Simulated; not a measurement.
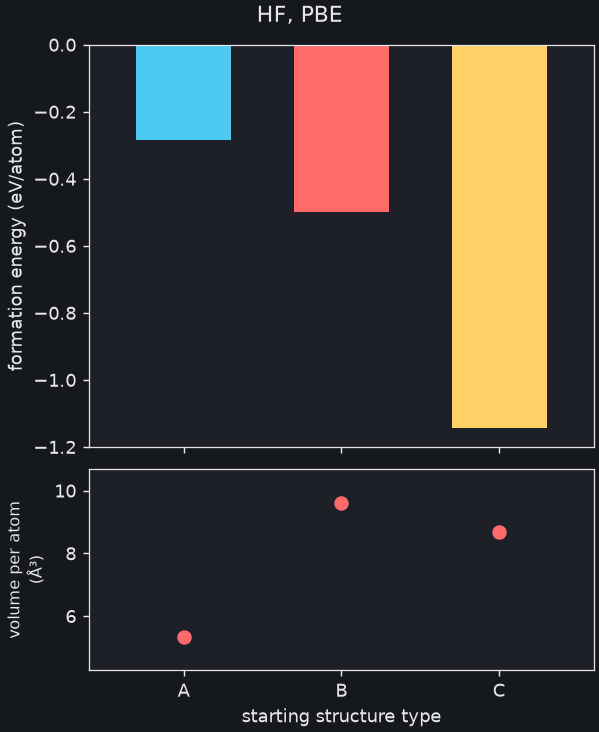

Plotted: formation energy of each starting structure type, with the volume per atom below, for HF. The labels are replaced by letters. In alphabetical order the cases are: litharge type; nickel arsenide type; wurtzite type.

Calculation: a formula put on the sites of a structure type, uncorrected energy per atom over the elements' standard states (H N O F Cl as gases), plane-wave PAW DFT, cell and atoms relaxed at 0 K and 0 GPa, spin start parallel or as listed, metals to 4 meV/atom. Level: PBE, no spin polarisation.

- wave cutoff: 420 eV

The names give the starting types; a cell can relax into another structure.

Question: Which letter stands for which starting structure type?

Answer: A: nickel arsenide type (−0.283 eV/atom); B: litharge type (−0.500 eV/atom); C: wurtzite type (−1.144 eV/atom).

Keep in mind: weakly bound, no dispersion correction.

Cost: 3 timed runs behind this (PBE cell relaxation; inputs of 2 to 4 atoms) took 3.3 to 4.6 s of wall time each, on one thread of Arm Neoverse V1. The hosts were shared, so the times are rough. The program was a development build.
